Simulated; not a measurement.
```cif
data_structure
_symmetry_space_group_name_H-M 'P 1'
_symmetry_Int_Tables_number 1
_cell_length_a 4.1209
_cell_length_b 4.1209
_cell_length_c 4.1209
_cell_angle_alpha 90.000
_cell_angle_beta 90.000
_cell_angle_gamma 90.000
_cell_volume 69.98
loop_
_atom_site_label
_atom_site_type_symbol
_atom_site_fract_x
_atom_site_fract_y
_atom_site_fract_z
_atom_site_occupancy
Lu1 Lu 0.00000 0.00000 0.00000 1
Rh1 Rh 0.00000 0.50000 0.50000 1
Rh2 Rh 0.50000 0.00000 0.50000 1
Rh3 Rh 0.50000 0.50000 0.00000 1
B1 B 0.50000 0.50000 0.50000 1
```

Space group Pm-3m; a generated structure, not necessarily the stable one; computed without spin polarisation.

Theory: DFT PBEsol, scalar-relativistic, plane waves, PAW.

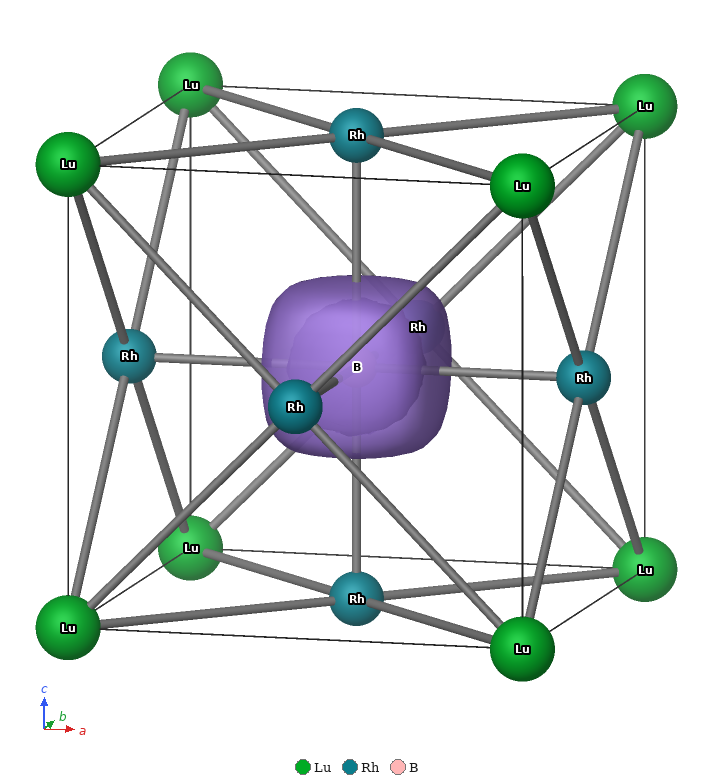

LuBRh3. Isosurface of the electron localisation function at 0.55 (purple), seen slightly off an axis. Core shells and regions of very low density are left out. Sticks mark near contacts.

Core electrons are frozen (PAW), and the valence fields are smoothed inside the atomic spheres.

### Identify the bonds, lone pairs and shells in this picture.

The surface consists of one region wrapped around B (its valence shell), counted in one cell of 5 atoms. Any copies at cell faces, edges or corners count once. Along the contacts the grid gives the following. B–Rh (2.06 Å): the ELF peaks at about 0.60 in the valence shell of B, 0.7 Å from its nucleus, and drops to about 0.30 between the two atoms. Lu–Rh (2.91 Å): the ELF is about 0.20 at the midpoint (no localised pair shows between them).

Timing: the PBEsol cell relaxation behind this (5 atoms in its input) took 8.2 s of wall time on 8 threads of Arm Neoverse V1, with a peak memory of 0.56 GiB. Launch command: `dft run input.yaml --threads 8 --pin off --max-ram 14336MiB --backend cpu --events-out ev --progress --plain --runs-dir out`. The host was shared, so the time is rough. The program was a development build.
